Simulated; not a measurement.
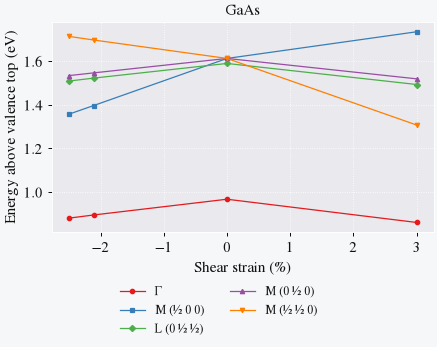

Lowest conduction level at each named k point, counted from the valence-band top at Γ.

System: wurtzite GaAs, space group P6_3mc, 4 atoms in the cell, relaxed with r2SCAN; unstrained, a = 3.994 Å, c = 6.585 Å (hexagonal axes). The cell is sheared in the xy plane (engineering strain), and the atoms are relaxed again with r2SCAN. Points keep the names of the unstrained cell; those that the strain makes unlike carry their reduced coordinates. Computed with an electronic-structure code: r2SCAN, built-in PAW set, no spin polarisation, no spin-orbit coupling, 12×12×4 k mesh, 500 eV cutoff, fixed occupations.

How does the strain split the M points of the conduction band?

Answer. Unstrained, the M points are equivalent. At +3 % the lowest conduction level is 1.31 eV at M (½ ½ 0), 1.52 eV at M (0 ½ 0) and 1.73 eV at M (½ 0 0) above the valence top, a splitting of 0.43 eV, or 143 meV for each 1 % of strain on average.

Which of these conduction levels is lowest, and does that change?

Answer. The lowest is the one at Γ, over the whole range, so among these points the gap stays direct.

The values:
| strain | Γ (eV) | M (½ 0 0) (eV) | L (0 ½ ½) (eV) | M (0 ½ 0) (eV) | M (½ ½ 0) (eV) |
| --- | --- | --- | --- | --- | --- |
| −2.5 % | 0.88 | 1.36 | 1.51 | 1.53 | 1.71 |
| −2.11 % | 0.89 | 1.40 | 1.52 | 1.55 | 1.70 |
| 0 % | 0.97 | 1.61 | 1.59 | 1.61 | 1.61 |
| +3 % | 0.86 | 1.73 | 1.49 | 1.52 | 1.31 |

The strain splits the twofold valence top at Γ, and levels count from its highest part. Spin-orbit coupling is left out, which matters for As. The PAW data sets were made with another functional. LDA, GGA and most meta-GGA functionals understate gaps. The usual form of GaAs is zincblende.

Time and hardware: 4 timed runs behind this (r2SCAN single point; inputs of 4 atoms) needed 13 to 53 s of wall time each, on 4 threads of Arm Neoverse V1 or Arm Neoverse V2 (where recorded). Launch command of the longest: `dft run input.yaml --threads 4 --pin off --max-ram 3686MiB --backend cpu --events-out ev --progress --plain --runs-dir out`. Some hosts were shared, and the program was a development build.
